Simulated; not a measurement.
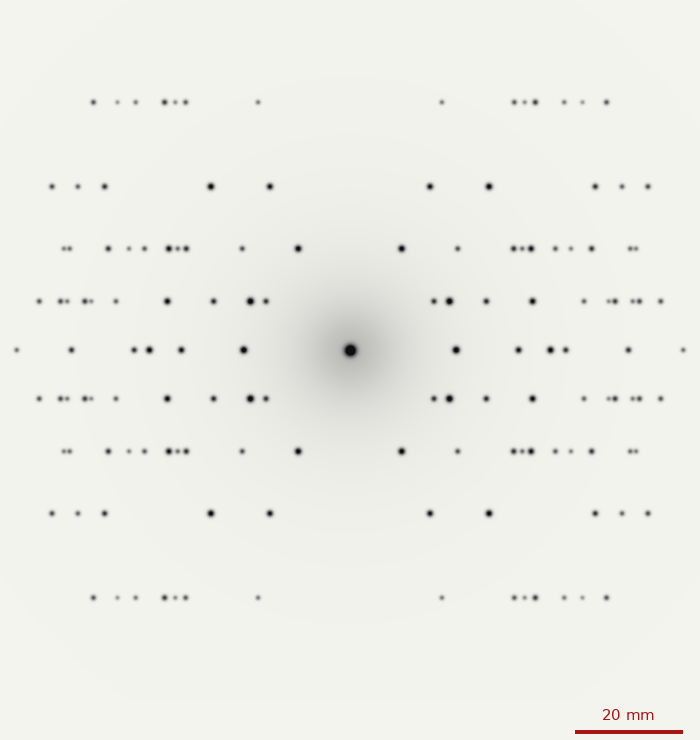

Simulated X-ray rotation photograph: Mo Kα radiation (λ = 0.7107 Å), cylindrical film of radius 57.3 mm unrolled, rotation axis vertical and normal to the beam, kinematic intensities without Lorentz or polarisation factors, the film spanning ±63° about the beam; spots down to d = 0.68 Å.

Question: What lattice repeat along the rotation axis do the layer lines give?

Answer: The first layer line lies 9.2 mm from the equator, so tan ν = 0.160, sin ν = 0.158 and the period is λ/sin ν = 4.50 Å. Further lines follow at 19.1, 30.8, 46.6 mm.

The crystal is Ni, space group P6_3/mmc (No. 194), a = 2.600 Å, c = 4.096 Å (hexagonal axes). Structure: coordinates from a relaxation at fixed volume with DFT HSE06, scalar-relativistic, plane waves, PAW; the starting structure was generated, so it need not be a known form of this composition.

Question: About which axis was it rotated?

Answer: About [210] (or an equivalent direction), whose length in the conventional cell is 4.504 Å.

Run time: the HSE06 fixed-volume relaxation behind this (2 atoms in its input) took 2.1 min of wall time on 4 threads (processor not recorded). The program was a development build.
